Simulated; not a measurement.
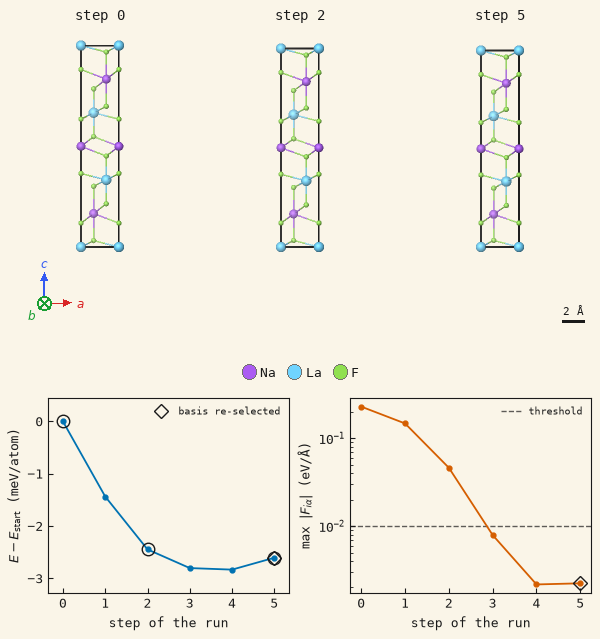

Frames of a relaxation of a crystal of NaLaF4 (built on the CaPbI4-12 type type), marked on the history of the run. A ball-and-stick model of the conventional cell (3 times the calculation's cell), seen along the b axis. Lengths and directions refer to the drawn axes.

These are results of an electronic-structure code, DFT, r2SCAN+rVV10, plane waves, PAW, not measurements. Set-up: plane-wave cutoff 500 eV; k-point mesh 6 × 6 × 6; occupations fermi dirac; smearing width 0.03 eV; no spin polarisation; cell and atoms relaxed; force threshold 0.01 eV/Å; at most 120 steps.

**Describe the path.**

After 4 accepted moves (5 points after the start) the energy has fallen by 2.6 meV per atom. The largest force component goes from 0.23 to 0.0022 eV/Å. Pressure: 0.34 GPa at the start and 0.02 GPa at the end. At 1 point the geometry stayed and the basis and grid were re-selected for the new cell (energy shift of 0.2 meV per atom at most each time). The largest moves relative to the cell, 0.063 Å, are those of F atoms. Na and La stay in place. Cell: a = b 4.130 → 4.138 Å (+0.2 %), c 19.010 → 18.542 Å (−2.5 %). Volume −2.1 %. Near-neighbour distances that change, for instance: F–Na 2.562 → 2.465 Å, F–Na 2.554 → 2.529 Å, F–La 2.460 → 2.470 Å, F–La 2.254 → 2.261 Å. The space group stays R-3m (No. 166). Energy changes below include the shifts from bases selected anew. From step 0 to 2: F atoms move most (0.05 Å), volume −1.4 %, energy −2.4 meV per atom. From step 2 to 5: volume −0.7 %, energy −0.2 meV per atom.

```tsv
step	E − E(0), meV/atom	largest force component, eV/Å	pressure, GPa	volume, Å³/atom	note
0	0.00	0.2301	0.34	15.599	
1	-1.44	0.1480	-0.97	15.555	
2	-2.44	0.0463	-0.19	15.384	
3	-2.80	0.0079	0.12	15.276	
4	-2.83	0.0022	0.01	15.279	
5	-2.60	0.0022	0.02	15.279	same geometry, new basis
```

Time and hardware: the r2SCAN+rVV10 relaxation behind this (6 atoms in its input) needed 1.7 min of wall time on 2 threads of Arm Neoverse V1, with a peak memory of 0.87 GiB. Command: `dft run input.yaml --threads 2 --pin off --max-ram 2211MiB --backend cpu --events-out ev --progress --plain --runs-dir out`. The host was shared with other jobs. The program was a development build.
